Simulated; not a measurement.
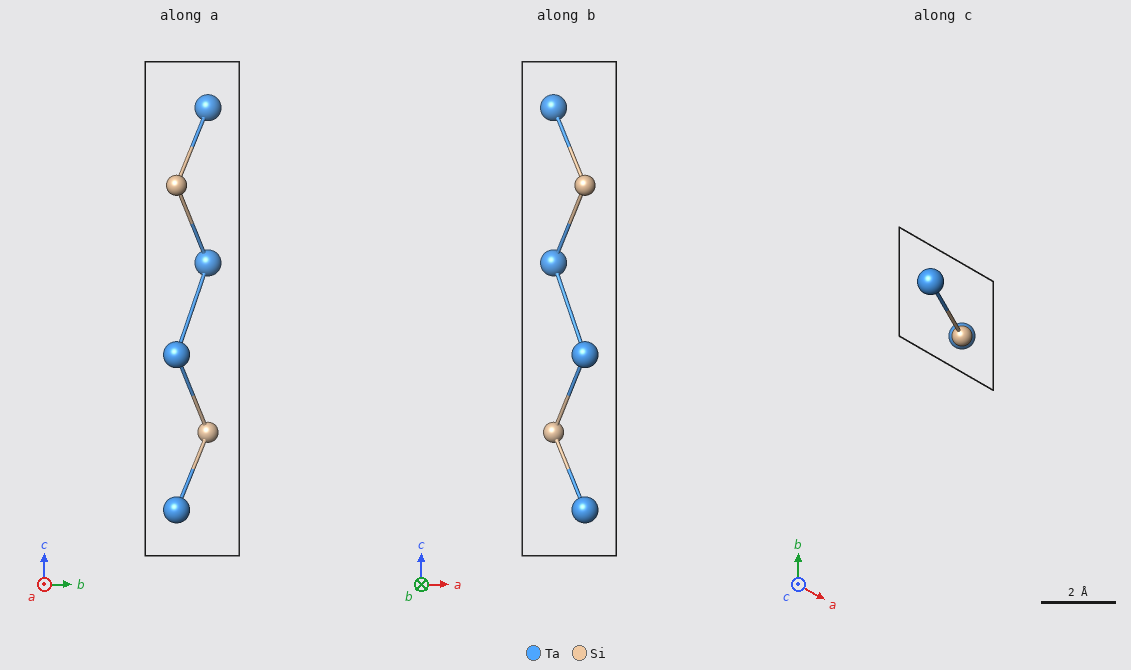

Shown here is a ball-and-stick view of the crystal, taken along the a axis, along the b axis and along the c axis. The outline marks the conventional unit cell.

Lattice parameters: a = 2.957 Å, b = 2.957 Å, c = 13.420 Å, α = 90.00°, β = 90.00°, γ = 120.00°.

### Transcribe the picture into a table of Wyckoff sites, with free fractional coordinates to two decimals.

Space group P6_3/mmc (No. 194).
```json
{"atom": "Ta", "site": "4f", "x": "0.3333", "y": "0.6667", "z": "0.59"}
{"atom": "Si", "site": "2c", "x": "0.3333", "y": "0.6667", "z": "0.25"}
```

Source of the structure: a structure type filled with these elements by a generator (whether the compound takes this form wasn't checked). A relaxation with DFT PBE, scalar-relativistic, plane waves, PAW gave the geometry drawn.

Run time: the PBE cell relaxation behind this (6 atoms in its input) needed 36 s (wall time) on one thread of Intel Xeon 6975P-C (Granite Rapids), with a peak memory of 0.49 GiB. The host was shared with other jobs. The program was a development build.
